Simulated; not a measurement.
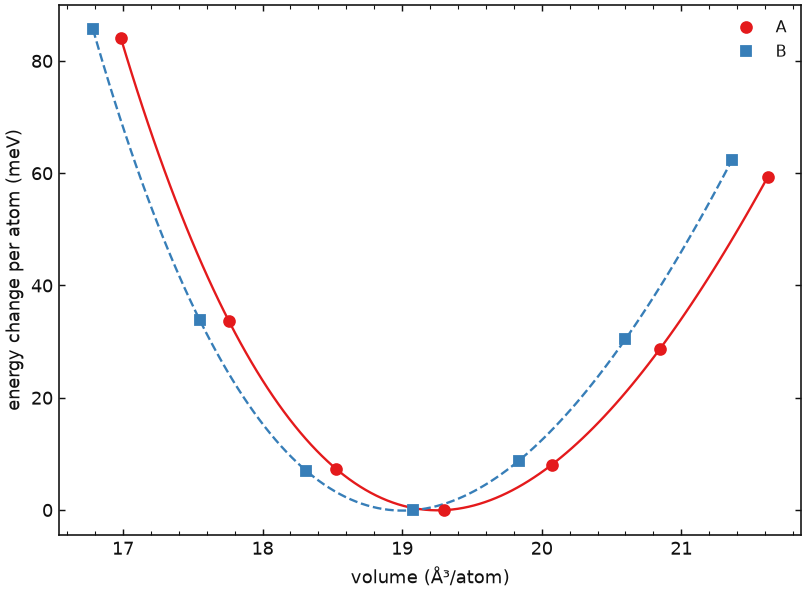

The figure compares two calculations of the energy against volume, each curve from its own zero. The first is for As, space group P6_3/mmc (No. 194).

The cell holds 4 atoms.

Method: plane-wave DFT, scalar-relativistic PAW made under PBE with cores redone for the functional, no dispersion; the given relaxed cell is scaled uniformly, energy at zero smearing counts from the unscaled cell, pressure at the given Fermi-Dirac smearing is positive in compression. Level: r2SCAN, no spin polarisation.

```
       setting    value
   wave cutoff   500 eV
smearing width   0.1 eV
        k mesh  14×14×4
```

In the second, the level changes from r2SCAN to PBE, each curve being scaled from that level's own relaxed cell. The second calculation uses wave cutoff 420 eV.

### Which of A and B is the second calculation, and what did the change do?

A. The equilibrium volume rises from 19.00 to 19.25 Å³/atom (+1.3 %) and the bulk modulus falls from 84.6 to 80.6 GPa (−4.7 %).

V0 and the bulk modulus come from third-order Birch–Murnaghan fits.

Wall times with 4 atoms in the input: PBE equation of state (7 runs), 13 to 21 s each; r2SCAN equation of state (7 runs), 21 to 35 s each. They ran on one thread of Intel Xeon Platinum 8259CL (Skylake/Cascade Lake). Each time covers all that its run computed. The hosts were shared with other jobs. The program was a development build.
